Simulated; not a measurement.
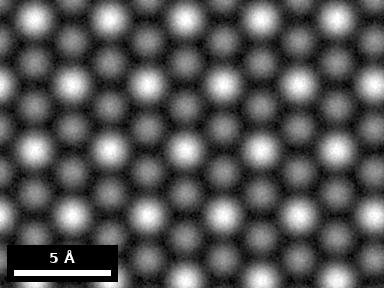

Z-contrast image of InGaAs$_{3}$ (P6_3/mmc, No. 194). The image is simulated as a sum over atoms of Z^1.7, blurred by a 1.30 Å probe (no channelling). The probe carries 15 % of its weight in a tail 2.5 times as wide. The display is stretched by a gamma of 0.65; percentages refer to the linear signal. Shot noise was added. Atomic positions: the end point of a relaxation (final pressure about 26 GPa) with DFT, PAW plane waves, pbesol; the starting structure was generated, so it need not be a known form of this composition.

```
As Ga In
1.0
     3.91857    0.00000    0.00000
    -1.95928    3.39358    0.00000
     0.00000    0.00000   14.25247
As Ga In
6 2 2
Direct
  0.33333 0.66667 0.58763
  0.66667 0.33333 0.08763
  0.33333 0.66667 0.91237
  0.66667 0.33333 0.41237
  0.00000 0.00000 0.75000
  0.00000 0.00000 0.25000
  0.33333 0.66667 0.75000
  0.66667 0.33333 0.25000
  0.00000 0.00000 0.50000
  0.00000 0.00000 0.00000
```

**Along which zone axis is the crystal seen: [001], [311], [100] or [210]? (Directions equivalent by symmetry count as one.)**

[001]. The projected cells are 3.92 × 3.92 Å, 120° for [001]; 3.26 × 3.51 Å, 110° for [311]; 3.39 × 14.25 Å, 90° for [100]; 1.96 × 7.13 Å, 90° for [210], and the image repeats as the [001] one does.

Timing: the run behind this (10 atoms in its input) took 90 s of wall time on 2 threads of Arm Neoverse V2. The command was `dft run input.yaml --threads 2 --pin off --max-ram 3584MiB --backend cpu --events-out ev --progress --plain --runs-dir out`. The host was shared, so the time is rough. The program was a development build.
